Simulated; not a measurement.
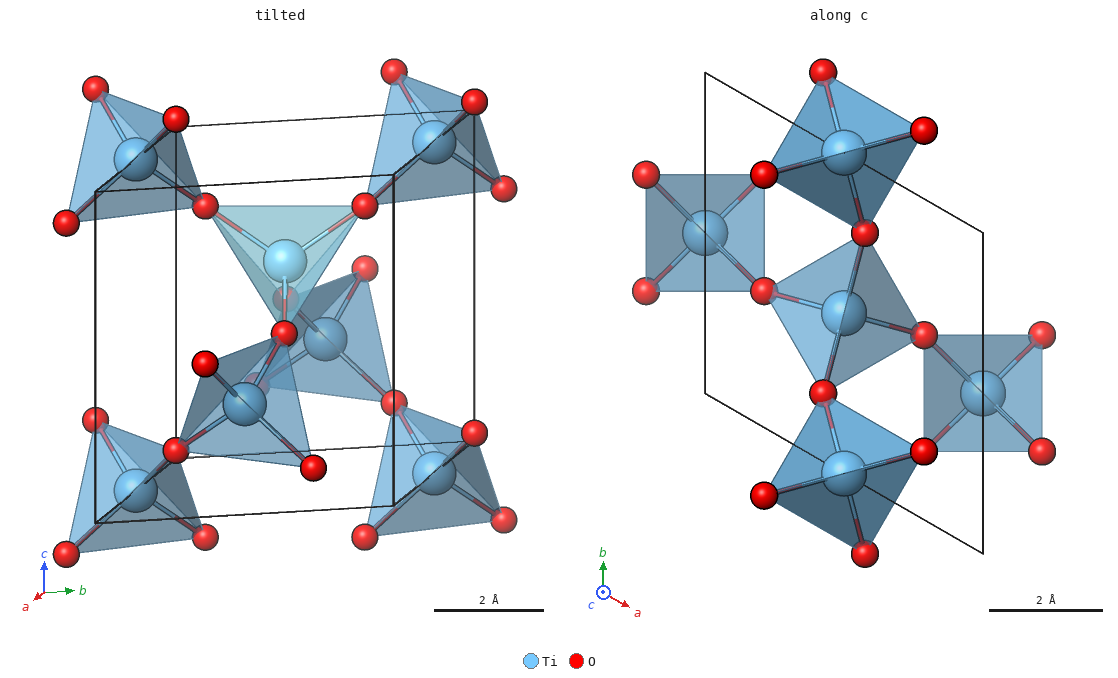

This polyhedral model is shown slightly off an axis and along the c axis. The frame is the conventional unit cell; atoms at its boundary are shown with their periodic copies. A few atoms beyond the faces are included.

TiO$_{2}$, space group P6_422 (No. 181), a = 5.711 Å, b = 5.711 Å, c = 6.274 Å, α = 90.00°, β = 90.00°, γ = 120.00°. Provenance: a structure type filled with these elements by a generator (whether the compound takes this form wasn't checked). Earlier steps of the study may have refined or changed the cell and positions. It was run through an electronic-structure code as a DFT input.

This one geometry was computed with an electronic-structure code (DFT, plane waves, PAW) at four levels of theory: PBE0, HSE06, PBE and r2SCAN. It was relaxed beforehand with r2SCAN.

**Which level gives the highest pressure at this volume, and what does that say about its equilibrium volume?**

Highest: PBE (2.2 GPa), which points to the largest equilibrium volume. Lowest, with the smallest volume: PBE0 (-1.4 GPa) and HSE06 (-1.4 GPa). Levels within 0.5 GPa of each other can't be told apart.

**How does the band gap change with the level of theory?**

PBE: a gap of 3.46 eV, indirect; r2SCAN: a gap of 3.90 eV, indirect; HSE06: a gap of 5.07 eV, indirect; PBE0: a gap of 5.83 eV, indirect.

**Collect the results in a table.**

| level | cutoff (eV) | k-mesh of the run's cell | gap (eV) | pressure (GPa) |
| --- | --- | --- | --- | --- |
| PBE0 | 420 | 6×6×2 | 5.83 | -1.4 |
| HSE06 | 420 | 6×6×2 | 5.07 | -1.4 |
| PBE | 420 | 6×6×4 | 3.46 | 2.2 |
| r2SCAN | 500 | 6×6×4 | 3.90 | 0.0 |

Gaps are taken on the k-mesh, the band path or extra points of each run.

Wall times with 9 atoms in the input: PBE band structure, 16 s on 2 threads; r2SCAN single point, 16 s on 2 threads; PBE0 single point, 64 s on one NVIDIA H100 GPU, with 2 threads; HSE06 single point, 1.7 min on one NVIDIA H100 GPU, with 2 threads. They ran on 2 threads of AMD EPYC 7R13 (Zen 3), plus one NVIDIA H100 GPU for 2 of the runs. Each time covers all that its run computed. The hosts were shared, so the times are rough. The program was a development build.
